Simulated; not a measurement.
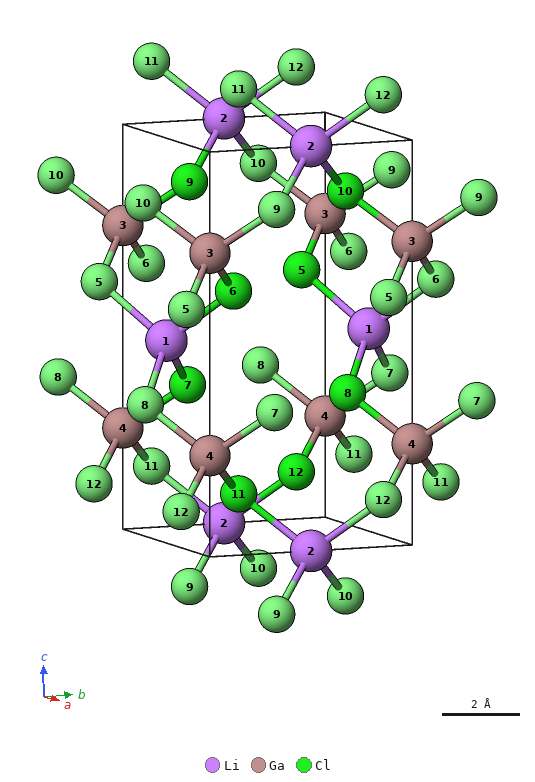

The structure (ball-and-stick view of the cell of the calculation, seen slightly off an axis; neighbours outside the cell are drawn fainter; atoms are numbered from 1 in the order of the input). Near neighbours in the crystal (not all of them lie inside the picture): Li has 4 Cl at 2.42 Å; Ga has 4 Cl at 2.21 Å; Cl has 1 Ga at 2.21 Å and 1 Li at 2.42 Å.

## Run report: LiGaCl4, phonon calculation

The run: phonon calculation of LiGaCl4 (12 atoms in the cell). Method and program: DFT PBE, scalar-relativistic, plane waves, PAW, no spin polarisation.

The structure was made by a generator, so it may or may not be a known phase. Figures and captions count atoms from 1; the log counts them from 0 in places.

The input
```yaml
crystal:
  lattice:
    - [5.7255374126, 0.0, 0.0106300421]
    - [0.0, 5.7255418273, 0.0]
    - [-0.0233600923, 0.0, 10.6264051455]
  atoms:
    - { symbol: Li, position: [0.5, 0.0005295135, 0.5] }
    - { symbol: Li, position: [0.0, 0.500240899, 0.0] }
    - { symbol: Ga, position: [0.0001041546, 0.000353883, 0.7499998845] }
    - { symbol: Ga, position: [0.9998958454, 0.000353883, 0.2500001155] }
    - { symbol: Cl, position: [0.2361896104, 0.782558306, 0.6338867085] }
    - { symbol: Cl, position: [0.7640437997, 0.2183792452, 0.6339066151] }
    - { symbol: Cl, position: [0.2359562003, 0.2183792452, 0.3660933849] }
    - { symbol: Cl, position: [0.7638103896, 0.782558306, 0.3661132915] }
    - { symbol: Cl, position: [0.2180513753, 0.2362870063, 0.8662121717] }
    - { symbol: Cl, position: [0.7821978601, 0.764240379, 0.8660274653] }
    - { symbol: Cl, position: [0.7819486247, 0.2362870063, 0.1337878283] }
    - { symbol: Cl, position: [0.2178021399, 0.764240379, 0.1339725347] }
basis:
  ecutwfc: 420
kpoints:
  mp_grid: { grid: [4, 4, 2] }
hamiltonian:
  xc: pbe
scf:
  occupations: { method: fixed }
output:
  eigenvalues: true
phonons:
  method: dfpt
  dielectric: true
  rigid_motions: translations
```

Launched with:
```bash
dft run input.yaml --threads 1 --pin off --max-ram 2560MiB --backend cpu --events-out ev --progress --plain --runs-dir out
```

What the program printed
```
Engine: dft, aarch64-unknown-linux-gnu
Pseudopotentials: kind: paw
Pseudopotential: Li, paw, valence charge 3, recommended cutoff 420 eV (normal), Li.paw
Pseudopotential: Ga, paw, valence charge 13, recommended cutoff 420 eV (normal), Ga.paw
Pseudopotential: Cl, paw, valence charge 7, recommended cutoff 420 eV (normal), Cl.paw
Functional definition: PBE
  parameter kappa = 0.804
  parameter beta = 0.06672455060314922
  exchange = pbe_x(kappa = kappa, mu = beta*pi^2/3)
  correlation = pbe_c(beta = beta)
Crystal: 12 atoms, lattice volume = 348.354 Å³
Basis set: ecut = 420 eV, 6835 PW (Γ), exchange–correlation on 80×80×144 points (8 copies of the dense FFT grid, shifted against one another)
Bands: 56, of which v1, the nominal top of the filled ones, is band 44 counted from 1 (43 counted from 0)
Symmetry: 2 space group operations
k-points: 20 of 32 (irreducible under 1 space group operation, time reversal used)
Non-local potential: Li, projectors of the file, l = 0: 3, l = 1: 2, l = 2: 1
Non-local potential: Ga, projectors of the file, l = 0: 2, l = 1: 2, l = 2: 3, l = 3: 1
Non-local potential: Cl, projectors of the file, l = 0: 2, l = 1: 2, l = 2: 2
PAW form: soft (Blöchl's): semilocal exchange-correlation on the pseudo side does not see the compensation charge
PAW one-centre angular grid: Li, 110 points (default); XC on 64 Gauss nodes
PAW one-centre angular grid: Ga, 590 points (default); XC on 64 Gauss nodes
PAW one-centre angular grid: Cl, 110 points (default); XC on 64 Gauss nodes
Initial density: superposition of atomic densities (neutral atoms: chi_scale 0, normalization atom), corrected by the library's trained network
Initial wavefunctions: pseudopotential atomic-orbital guess
Functional: x = pbe(κ = 0.804, μ = 0.2195149727645171), c = pbe(β = 0.06672455060314922)
SCF iter   1: F=—  HF=-16628.039931 eV  |F-HF|=—  |Δ(HF+E_count)|=         —  Δρ=5.42e-4  dr2=1.13e-3  ethr=1.77e-3  ⟨swp⟩=5.0  Hψ=4133  notcnv=0  defer=199
preconditioner: auto → Resta (q_TF=auto, 2.169 Å⁻¹)  ε∞=2.7  [insulator: Δε(μ)=4.216 eV  Ē_g=13.937 eV  n_scr=54 (ndim 8)  ℏωp=18.2 eV  f_vac=0.189  ε∞_Penn≈2.7]
SCF iter   2: F=—  HF=-16628.039057 eV  |F-HF|=—  |Δ(HF+E_count)|=   8.74e-4  Δρ=2.90e-4  dr2=3.57e-4  ethr=1.28e-6  ⟨swp⟩=2.0  Hψ=1820  notcnv=0  defer=200
SCF iter   3: F=—  HF=-16628.039107 eV  |F-HF|=—  |Δ(HF+E_count)|=   5.01e-5  Δρ=9.79e-5  dr2=6.74e-5  ethr=4.05e-7  ⟨swp⟩=2.0  Hψ=1699  notcnv=0  defer=200
SCF iter   4: F=—  HF=-16628.039086 eV  |F-HF|=—  |Δ(HF+E_count)|=   2.08e-5  Δρ=3.27e-5  dr2=5.58e-6  ethr=7.66e-8  ⟨swp⟩=2.0  Hψ=1810  notcnv=0  defer=192
SCF iter   5: F=—  HF=-16628.039059 eV  |F-HF|=—  |Δ(HF+E_count)|=   2.69e-5  Δρ=1.67e-5  dr2=8.59e-7  ethr=6.35e-9  ⟨swp⟩=2.0  Hψ=1885  notcnv=0  defer=171
SCF iter   6: F=—  HF=-16628.039059 eV  |F-HF|=—  |Δ(HF+E_count)|=   1.33e-7  Δρ=5.52e-6  dr2=9.87e-8  ethr=9.77e-10  ⟨swp⟩=2.0  Hψ=1704  notcnv=0  defer=171
SCF iter   7: F=—  HF=-16628.039059 eV  |F-HF|=—  |Δ(HF+E_count)|=   1.67e-7  Δρ=1.02e-6  dr2=4.53e-9  ethr=1.12e-10  ⟨swp⟩=2.0  Hψ=1700  notcnv=0  defer=171
SCF iter   8: F=—  HF=-16628.039059 eV  |F-HF|=—  |Δ(HF+E_count)|=   1.12e-8  Δρ=2.06e-7  dr2=1.69e-10  ethr=5.15e-12  ⟨swp⟩=2.0  Hψ=1595  notcnv=0  defer=171
SCF iter   9: F=-16628.039059 eV  HF=-16628.039059 eV  |F-HF|=1.09e-11  |Δ(HF+E_count)|=  3.82e-10  Δρ=3.99e-8  dr2=8.69e-12  ethr=1.00e-12  ⟨swp⟩=19.6  Hψ=8148  notcnv=0
SCF 1 converged in 9 iterations: F = -16628.039059 eV  dr2 = 8.69e-12
  greatest PAW one-centre occupation: 1.000 electrons in one spin orbital (limit 2), on the Li atom at site 0 (counted from 0), in its partial waves of l = 0
NSCF: frozen V_eff on 2 k-points
DFPT response loops at Γ: preconditioner auto → none (the input reference at scf.mixing.eps_inf says where Resta's filter doesn't serve); β = 0.50; Broyden in place of MSR1
the run's response loops start from zero, take more passes and end by a threshold: the memory limit or budget leaves too little room for the subspace of the ground state's own states beside the solves, or none could be made (phonons.method)
── the response to a field inside a basis, on 4×4×2 k-points: an SCF that follows is theirs, and a resumed run solves both again ──
Bands: 45, of which v1, the nominal top of the filled ones, is band 44 counted from 1 (43 counted from 0)
k-points: 8 of 32 (time reversal used)
Initial density: handed on by an earlier stage of this run
Initial wavefunctions: pseudopotential atomic-orbital guess (no wavefunctions were taken with the density)
Eigensolver: Dense (8 Hₖ)
SCF iter   1: F=—  HF=-16627.890107 eV  |F-HF|=—  |Δ(HF+E_count)|=         —  Δρ=3.48e-4  dr2=1.22e-4  ethr=1.00e-1
preconditioner: auto → Resta (q_TF=auto, 2.169 Å⁻¹)  ε∞=3.7  [insulator: Δε(μ)=4.566 eV  Ē_g=11.114 eV  n_scr=54 (ndim 8)  ℏωp=18.2 eV  f_vac=0.187  ε∞_Penn≈3.7]
SCF iter   2: F=—  HF=-16627.890195 eV  |F-HF|=—  |Δ(HF+E_count)|=   8.85e-5  Δρ=1.74e-4  dr2=3.02e-5  ethr=1.39e-7
SCF iter   3: F=—  HF=-16627.890237 eV  |F-HF|=—  |Δ(HF+E_count)|=   4.16e-5  Δρ=5.61e-5  dr2=4.95e-6  ethr=3.43e-8
SCF iter   4: F=—  HF=-16627.890240 eV  |F-HF|=—  |Δ(HF+E_count)|=   2.77e-6  Δρ=7.46e-6  dr2=2.30e-7  ethr=5.62e-9
SCF iter   5: F=-16627.890240 eV  HF=-16627.890240 eV  |F-HF|=3.14e-8  |Δ(HF+E_count)|=   1.02e-7  Δρ=2.46e-6  dr2=2.22e-8  ethr=2.62e-10
SCF 1 converged in 5 iterations: F = -16627.890240 eV  dr2 = 2.22e-8
DFPT response loops at Γ: mixed as the last ones told, above
SCF converged after 9 iterations
Free energy (F): -16628.039059 eV
Harris-Foulkes:  -16628.039059 eV  (|F-HF|=1.09e-11)
Internal energy: -16628.039059 eV  (E = F + TS)
E sigma→0 (E₀):  -16628.039059 eV
Fermi energy:    -0.708092 eV
--- Per-component energies (eV) ---
  E_band       = -768.894723
  E_kinetic    = 1558.470646
  E_local      = -8692.462370  (includes V_loc(G=0)·N_el)
  E_nonlocal   = 1020.790189
  E_hartree    = 3649.782393
  E_xc         = -1011.259242
  E_vxc        = -1112.807416  (∫ρ·V_xc dr)
  E_paw        = -9305.601986  (= ΣΔE_a)
  E_vpaw       = -842.450942  (= ΣTr[D̂ρ^β])
  E_aug_tail   = 0.000468  (compensation charges beyond the density's cutoff)
  E_ewald      = -3847.759158
  E_smearing   = -0.000000  (= −TS)
  E_closure    = -0.000000  (closes the sum)
  Σ components = -16628.039059   (vs F -16628.039059, Δ=0.00e0)
--- Band table (eV; the first three rows and the last of 20) ---
  k-point 0: bands = ["-44.0978", "-44.0975", "-14.4093", "-14.3666", "-14.3563", "-14.3563", "-14.3487", "-14.3487", "-14.2271", "-14.1093", "-13.7279", "-13.7279", "-13.7249", "-13.7197", "-12.9716", "-12.9429", "-12.9427", "-12.9280", "-12.9278", "-12.8670", "-5.5086", "-5.3889", "-2.9162", "-2.9158", "-2.8321", "-2.7807", "-2.7803", "-2.5591", "-2.2760", "-2.1047", "-1.9854", "-1.6427", "-1.5124", "-1.4231", "-1.3935", "-1.3933", "-1.2131", "-1.0462", "-1.0460", "-0.9602", "-0.9600", "-0.8205", "-0.8204", "-0.7876", "3.5125", "4.5179", "5.9685", "5.9688", "6.1474", "6.2746", "6.6862", "7.3850", "7.4399", "7.4406", "8.8462", "8.8465"]
  k-point 1: bands = ["-44.0978", "-44.0975", "-14.3930", "-14.3930", "-14.3561", "-14.3560", "-14.3491", "-14.3490", "-14.1646", "-14.1645", "-13.7279", "-13.7279", "-13.7227", "-13.7227", "-12.9409", "-12.9406", "-12.9300", "-12.9298", "-12.9176", "-12.9175", "-5.4507", "-5.4507", "-2.8733", "-2.8729", "-2.8251", "-2.8247", "-2.7044", "-2.7044", "-2.2005", "-2.2005", "-1.8621", "-1.8621", "-1.3909", "-1.3907", "-1.3682", "-1.3679", "-1.0787", "-1.0785", "-1.0414", "-1.0411", "-0.9420", "-0.9416", "-0.8082", "-0.8079", "3.9720", "3.9721", "6.2979", "6.2983", "6.3500", "6.3505", "6.7085", "6.7092", "6.9426", "6.9429", "9.0466", "9.0469"]
  k-point 2: bands = ["-44.0978", "-44.0975", "-14.4068", "-14.3714", "-14.3690", "-14.3641", "-14.3552", "-14.3504", "-14.1864", "-14.0811", "-13.7277", "-13.7276", "-13.7248", "-13.7195", "-12.9795", "-12.9594", "-12.9524", "-12.9352", "-12.9325", "-12.8676", "-5.4535", "-5.4129", "-3.1236", "-2.9159", "-2.8831", "-2.7989", "-2.7328", "-2.5935", "-2.1954", "-2.0136", "-1.8814", "-1.6952", "-1.6135", "-1.4537", "-1.3561", "-1.3062", "-1.2415", "-1.1764", "-1.0401", "-0.9830", "-0.9169", "-0.8537", "-0.8074", "-0.8069", "3.9132", "4.4681", "6.0053", "6.4365", "6.4989", "6.5169", "6.9543", "7.4613", "7.5498", "7.6694", "8.4897", "8.9308"]
  k-point 19: bands = ["-44.0978", "-44.0975", "-14.3930", "-14.3930", "-14.3786", "-14.3786", "-14.3697", "-14.3697", "-14.0504", "-14.0503", "-13.7269", "-13.7269", "-13.7222", "-13.7221", "-12.9859", "-12.9856", "-12.9690", "-12.9687", "-12.9137", "-12.9137", "-5.4830", "-5.4830", "-3.1294", "-3.1291", "-2.9816", "-2.9815", "-2.9643", "-2.9642", "-1.8159", "-1.8159", "-1.7022", "-1.7018", "-1.6377", "-1.6375", "-1.1685", "-1.1684", "-1.0349", "-1.0346", "-0.9104", "-0.9100", "-0.8656", "-0.8653", "-0.8155", "-0.8154", "4.0883", "4.0883", "6.9577", "6.9583", "7.2139", "7.2145", "7.4511", "7.4522", "8.1624", "8.1624", "8.4145", "8.4151"]
--- Phonons (Γ-DFPT): 21 representative perturbations + reference, on 20 of 32 k-points (Σ response iterations 162) ---
  k mesh reduced under 1 symmetry operation, with k and −k counted as one. Each operation leaves every solved perturbation unchanged. A smaller set is not considered because the run solves the response to a homogeneous field
  ASR residual: 1.899e-5 → 0.000e0 eV/Å²; symmetrization residual: 3.577e-6 eV/Å²
  ASR residual per site (eV/Å²): 6.41e-6 8.22e-6 1.90e-5 1.90e-5 1.88e-5 1.05e-5 1.05e-5 1.88e-5 1.67e-5 7.61e-6 1.67e-5 7.61e-6
  Γ frequencies (cm⁻¹): 0.00 0.00 0.00 38.51 38.52 51.11 51.15 62.62 77.02 77.02 82.41 99.78 100.10 114.07 116.68 116.69 137.43 137.71 142.51 142.52 147.45 167.03 276.86 285.92 285.97 293.47 293.52 295.21 314.38 336.37 342.42 344.28 344.30 352.97 353.00 360.07
  ε∞ (high-frequency dielectric tensor):
        2.422829    -0.000000    -0.000087
       -0.000000     2.422778     0.000000
       -0.000087     0.000000     2.474547
  ε⁰ (static dielectric tensor: ions relaxed, cell fixed):
        3.825668    -0.000000    -0.004382
       -0.000000     3.825921     0.000000
       -0.004382     0.000000     4.787215
  ε⁰ − ε∞ (ionic part):
        1.402838     0.000000    -0.004295
        0.000000     1.403143    -0.000000
       -0.004295    -0.000000     2.312668
  softest optical mode at Γ: 38.51 cm⁻¹; the repairs (sum rule, projections) moved no ω² at Γ by more than (2.33 cm⁻¹)²
  Born effective charges Z* (e; rows j = field, columns β = displacement):
    site 0:
         1.35948   -0.00000   -0.00017
        -0.00000    0.65314    0.00000
        -0.00080    0.00000    1.26129
    site 1:
         0.65327   -0.00000   -0.00231
        -0.00000    1.35970    0.00000
        -0.00232    0.00000    1.26140
    site 2:
         2.26586   -0.12727   -0.00043
         0.12680    2.26494    0.00030
        -0.00123   -0.00000    2.41155
    site 3:
         2.26586    0.12727   -0.00043
        -0.12680    2.26494   -0.00030
        -0.00123    0.00000    2.41155
    site 4:
        -0.96613    0.20791    0.46922
         0.21901   -0.67142   -0.19615
         0.48051   -0.17873   -0.91617
    site 5:
        -0.96265    0.20681   -0.46849
         0.21830   -0.67145    0.19734
        -0.47941    0.17940   -0.91970
    site 6:
        -0.96265   -0.20681   -0.46849
        -0.21830   -0.67145   -0.19734
        -0.47941   -0.17940   -0.91970
    site 7:
        -0.96613   -0.20791    0.46922
        -0.21901   -0.67142    0.19615
         0.48051    0.17873   -0.91617
    site 8:
        -0.67106   -0.21736   -0.19653
        -0.20603   -0.96386   -0.46900
        -0.17831   -0.48078   -0.91939
    site 9:
        -0.67239   -0.21959    0.19747
        -0.20870   -0.96464    0.46833
         0.17999    0.47973   -0.91764
    site 10:
        -0.67106    0.21736   -0.19653
         0.20603   -0.96386    0.46900
        -0.17831    0.48078   -0.91939
    site 11:
        -0.67239    0.21959    0.19747
         0.20870   -0.96464   -0.46833
         0.17999   -0.47973   -0.91764
  Z* charge neutrality: 1.145e-2 e pre-enforcement
  solved inside a basis spanned on kpoints, on 4×4×2 k-points, its susceptibility summed on 8×8×4: ε∞ is read to err by 1.0e-2, Z* by 1.7e-2 e (field_mesh: kpoints solves on kpoints); Z* is corrected for what the basis lacks
  optical modes at Γ without the LO–TO term, one row a degenerate level:
      ω (cm⁻¹)  modes    IR ((D/Å)²/amu)
         38.51      1             0.0112
         38.52      1             0.0112
         51.11      1             0.0168
         51.15      1             0.0168
         62.62      1             0.0000
         77.02      1             0.0937
         77.02      1             0.0939
         82.41      1             0.0000
         99.78      1             0.0000
        100.10      1             0.0000
        114.07      1             1.9169
        116.68      1             0.5278
        116.69      1             0.5281
        137.43      1             0.0000
        137.71      1             0.0839
        142.51      1             0.0248
        142.52      1             0.0249
        147.45      1             0.0000
        167.03      1             0.0000
        276.86      1            15.5151
        285.92      1             3.0665
        285.97      1             3.1021
        293.47      1             7.6901
        293.52      1             7.7266
        295.21      1             0.0005
        314.38      1             0.0000
        336.37      1             2.6675
        342.42      1             0.0000
        344.28      1             0.0324
        344.30      1             0.0326
        352.97      1             3.9731
        353.00      1             3.9756
        360.07      1             0.0000
  optical modes at Γ + LO–TO along q̂ = [1.0000, 0.0000, 0.0000]:
      ω (cm⁻¹)  modes    IR ((D/Å)²/amu)
         38.51      1             0.0112
         38.75      1             0.0043
         51.11      1             0.0168
         51.41      1             0.0067
         62.62      1             0.0000
         77.02      1             0.0939
         77.98      1             0.0367
         82.41      1             0.0000
         99.78      1             0.0000
        100.10      1             0.0000
        114.07      1             1.9169
        116.68      1             0.5278
        120.55      1             0.2467
        137.43      1             0.0000
        137.71      1             0.0839
        142.52      1             0.0249
        142.68      1             0.0146
        147.45      1             0.0000
        167.03      1             0.0000
        276.86      1            15.5149
        285.97      1             3.1021
        287.82      1             0.0477
        293.47      1             7.6901
        295.21      1             0.0001
        314.38      1             0.0000
        322.00      1             3.8356
        336.37      1             2.6676
        342.42      1             0.0000
        344.30      1             0.0326
        344.34      1             0.0096
        352.97      1             3.9731
        360.07      1             0.0000
        379.33      1            11.2744
  optical modes at Γ + LO–TO along q̂ = [0.0000, 1.0000, 0.0000]:
      ω (cm⁻¹)  modes    IR ((D/Å)²/amu)
         38.52      1             0.0112
         38.74      1             0.0043
         51.15      1             0.0168
         51.38      1             0.0067
         62.62      1             0.0000
         77.02      1             0.0937
         77.98      1             0.0368
         82.41      1             0.0000
         99.78      1             0.0000
        100.10      1             0.0000
        114.07      1             1.9169
        116.69      1             0.5281
        120.54      1             0.2466
        137.43      1             0.0000
        137.71      1             0.0839
        142.51      1             0.0248
        142.69      1             0.0147
        147.45      1             0.0000
        167.03      1             0.0000
        276.86      1            15.5151
        285.92      1             3.0665
        287.87      1             0.0470
        293.52      1             7.7266
        295.21      1             0.0005
        314.38      1             0.0000
        321.96      1             3.8390
        336.37      1             2.6675
        342.42      1             0.0000
        344.28      1             0.0324
        344.37      1             0.0095
        353.00      1             3.9756
        360.07      1             0.0000
        379.29      1            11.2681
  optical modes at Γ + LO–TO along q̂ = [0.0000, 0.0000, 1.0000]:
      ω (cm⁻¹)  modes    IR ((D/Å)²/amu)
         38.51      1             0.0112
         38.52      1             0.0112
         51.11      1             0.0168
         51.15      1             0.0168
         62.62      1             0.0000
         77.02      1             0.0937
         77.02      1             0.0939
         82.41      1             0.0000
         99.78      1             0.0000
        100.10      1             0.0000
        116.68      1             0.5278
        116.69      1             0.5281
        125.32      1             0.5904
        137.43      1             0.0000
        138.49      1             0.0867
        142.51      1             0.0248
        142.52      1             0.0249
        147.45      1             0.0000
        167.03      1             0.0000
        285.92      1             3.0664
        285.97      1             3.1021
        293.47      1             7.6901
        293.52      1             7.7267
        295.21      1             0.0005
        314.38      1             0.0000
        319.07      1             3.5873
        342.42      1             0.0000
        344.28      1             0.0324
        344.30      1             0.0326
        352.97      1             3.9731
        353.00      1             3.9756
        360.07      1             0.0000
        367.45      1            15.9190
```

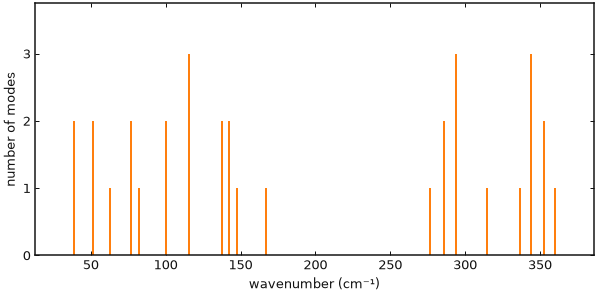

Optical phonons at the zone centre (no LO–TO term); neighbouring modes closer than 3 cm⁻¹ are counted in one stick. 33 modes from 39 to 360 cm⁻¹, none imaginary.

Key numbers

| quantity | value |
| --- | --- |
| outcome | converged |
| space group (tolerance 0.01 Å) | P-42c (112) |
| electrons treated | 88 |
| free energy | −16628.0391 eV |
| Fermi energy | −0.708 eV |
| gap on the k-point mesh | 4.22 eV |
| ε∞ (xx, yy, zz) | 2.42, 2.42, 2.47 |
| Born charges (mean of the diagonal) | Ga3, Ga4 (2.31 e); Li1, Li2 (1.09 e); all 8 Cl atoms (−0.85 e) |
| hardware | 1 thread of Arm Neoverse V1, 24 GiB of memory available, shared host |
| wall time | 35 min |
| peak memory | 2.1 GiB |
